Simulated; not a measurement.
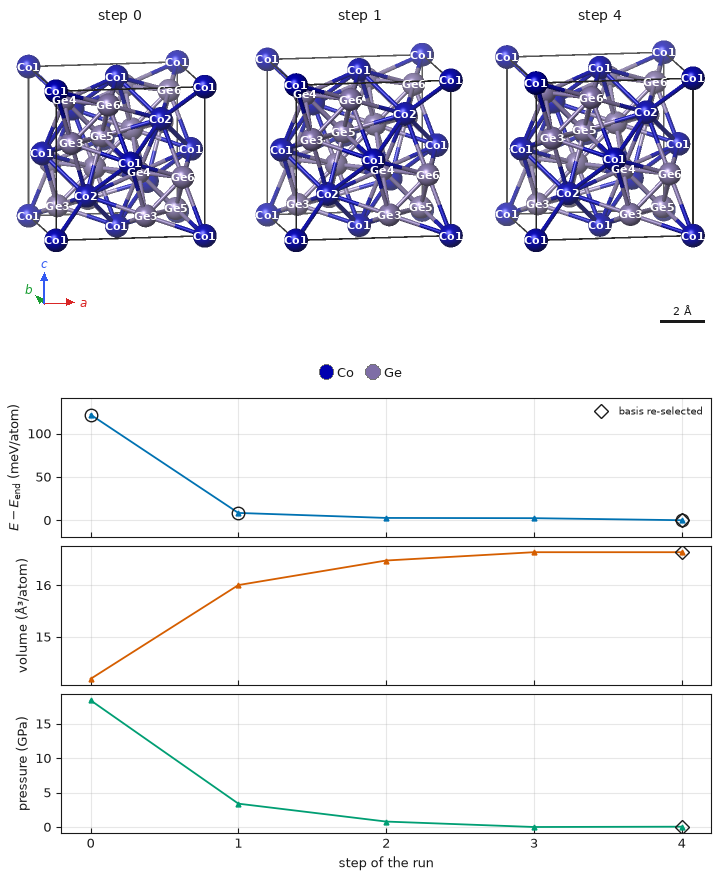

Frames of a relaxation of solid CoGe$_{2}$ (built on the cubic Laves (C15)_227 type) (coarse preliminary run), marked on the history of the run. Style: ball-and-stick. Shown: the conventional cell (4 times the calculation's cell), from a free direction. Lengths and directions refer to the drawn axes.

Case: cubic Laves (C15) type (Fd-3m, No. 227).

Method: DFT r2SCAN, scalar-relativistic, plane waves, PAW. Set-up: plane-wave cutoff 500 eV; k-point mesh 4 × 4 × 4; occupations gaussian; smearing width 0.1 eV; collinear spin; cell and atoms relaxed; force threshold 0.04 eV/Å; at most 70 steps.

### What happens along the run?

After 3 accepted moves (4 points after the start) the energy has fallen by 122 meV per atom. All forces vanish by symmetry, so only the cell relaxes. The pressure goes from 18.40 to 0.04 GPa. At 1 point the geometry stayed and the basis and grid were re-selected for the new cell (energy shift of 2.4 meV per atom at most each time). The atoms keep their places relative to the cell (all moves are under 0.005 Å). Cell: a = b = c 6.982 → 7.364 Å (+5.5 %). Volume +17.3 %. Some distances before and after: Co1–Co2 3.023 → 3.189 Å, Co1–Ge3 2.895 → 3.053 Å, Ge3–Ge4 2.469 → 2.604 Å. The space group stays Fd-3m (No. 227). Energy changes below include the shifts from bases selected anew. From step 0 to 1: volume +12.8 %, energy −113 meV per atom. From step 1 to 4: volume +4.0 %, energy −8.4 meV per atom.

```tsv
step	E − E(0), meV/atom	pressure, GPa	volume, Å³/atom	note
0	0.00	18.40	14.184	
1	-113.38	3.39	16.004	
2	-119.15	0.79	16.480	
3	-119.43	0.00	16.641	
4	-121.79	0.04	16.641	same geometry, new basis
```

Time and hardware: the r2SCAN cell relaxation behind this (6 atoms in its input) took 2.2 min (wall time) on one thread of Intel Xeon Platinum 8259CL (Skylake/Cascade Lake), with a peak memory of 0.79 GiB. Command: `dft run input.yaml --threads 1 --pin off --max-ram 2560MiB --backend cpu --events-out ev --progress --plain --runs-dir out`. The host was shared with other jobs. The program was a development build.
